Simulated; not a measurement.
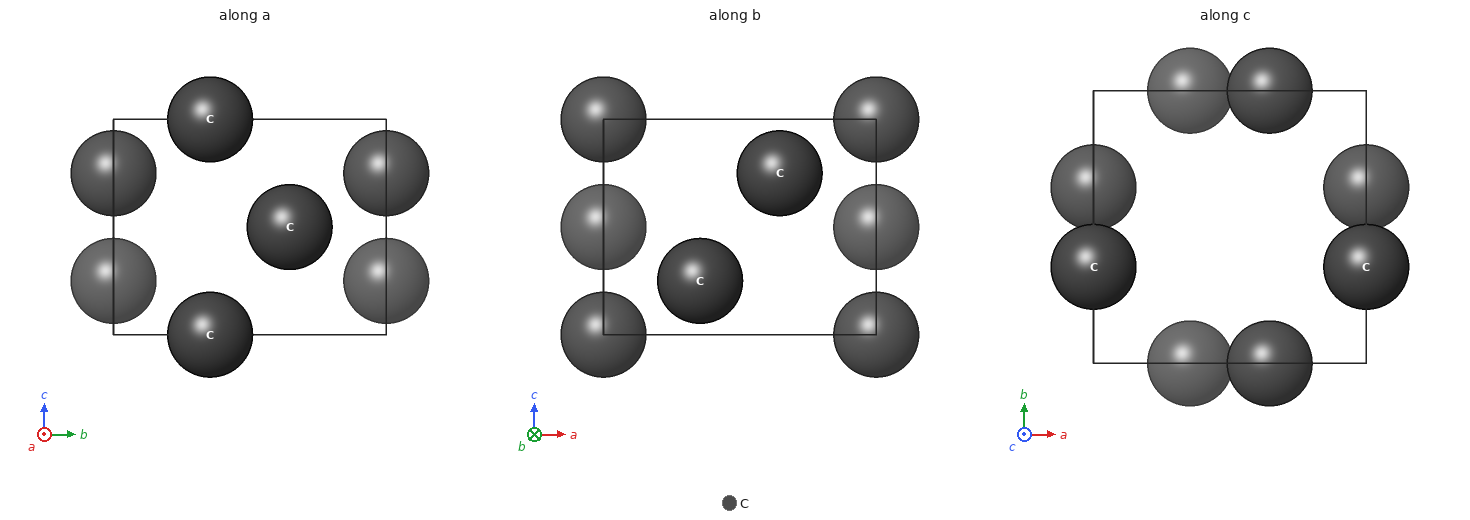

Drawn in the spheres-only manner and seen along the a axis, along the b axis and along the c axis. The parallelepiped is the conventional unit cell.

Lattice parameters: a = 3.1062 Å, b = 3.1062 Å, c = 2.4517 Å, α = 90.000°, β = 90.000°, γ = 90.000°.

**Reconstruct the structure as a CIF in P1 with every atom of the cell, with free fractional coordinates to two decimals.**

```cif
data_structure
_symmetry_space_group_name_H-M 'P 1'
_symmetry_Int_Tables_number 1
_cell_length_a 3.1062
_cell_length_b 3.1062
_cell_length_c 2.4517
_cell_angle_alpha 90.000
_cell_angle_beta 90.000
_cell_angle_gamma 90.000
_cell_volume 23.66
loop_
_atom_site_label
_atom_site_type_symbol
_atom_site_fract_x
_atom_site_fract_y
_atom_site_fract_z
_atom_site_occupancy
C1 C 0.35 0.00 0.25 1
C2 C 0.00 0.65 0.50 1
C3 C 0.65 0.00 0.75 1
C4 C 0.00 0.35 0.00 1
```

The model was built from a structure type filled with this element by a generator (whether the element takes this form wasn't checked). Earlier steps of the study may have refined or changed the cell and positions. It went into a calculation with the program.

The PBE single point behind this (4 atoms in its input) took 63 s on one thread of Arm Neoverse V1, with a peak memory of 0.33 GiB. The command was `dft run input.yaml --threads 1 --pin off --max-ram 2560MiB --backend cpu --events-out ev --progress --plain --runs-dir out`. The host was shared, so the time is rough. The program was a development build.
